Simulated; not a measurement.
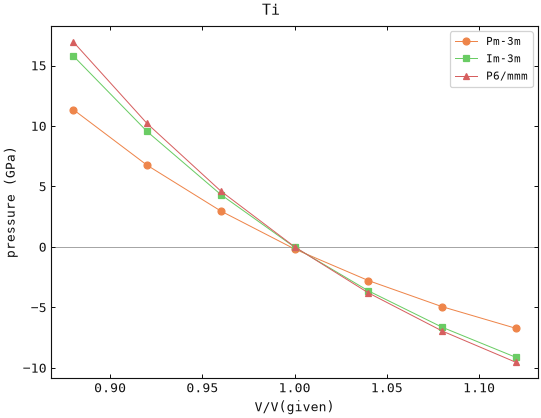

The plot gives the computed pressure against V/V(given), with one curve for each structure, for Ti.

Method: plane-wave DFT, scalar-relativistic PAW made under PBE with cores redone for the functional, no dispersion; the given relaxed cell is scaled uniformly, energy at zero smearing counts from the unscaled cell, pressure at the given Fermi-Dirac smearing is positive in compression. Level: BLYP, no spin polarisation.

```tsv
setting	value
wave cutoff	420 eV
smearing width	0.1 eV
```

Settings that differ: Pm-3m: k mesh 13×13×13; Im-3m: k mesh 15×15×15; P6/mmm: k mesh 9×9×12; V(given) differs: Pm-3m 19.13 Å³/atom, Im-3m 17.70 Å³/atom, P6/mmm 17.56 Å³/atom.

**Order the curves by fitted bulk modulus, smallest first.**

Pm-3m 73, Im-3m 101, P6/mmm 106 GPa.

**For Pm-3m: how does the pressure vary with V/V(given)?**

It falls from 11.36 GPa at V/V(given) 0.88 to −6.73 GPa at 1.12, and changes sign near 1.00.

**For Im-3m: read off the course of the pressure.**

It falls from 15.80 GPa at V/V(given) 0.88 to −9.13 GPa at 1.12, and changes sign near 1.00.

**For P6/mmm: how does the pressure vary with V/V(given)?**

It falls from 16.96 GPa at V/V(given) 0.88 to −9.54 GPa at 1.12, and changes sign near 1.00.

Timing: 21 timed runs behind this (BLYP equation of state) took 0.7 to 4.5 s of wall time each (median 0.93 s), on 2 threads of Arm Neoverse V1 (where recorded). Some hosts were shared, and the program was a development build.
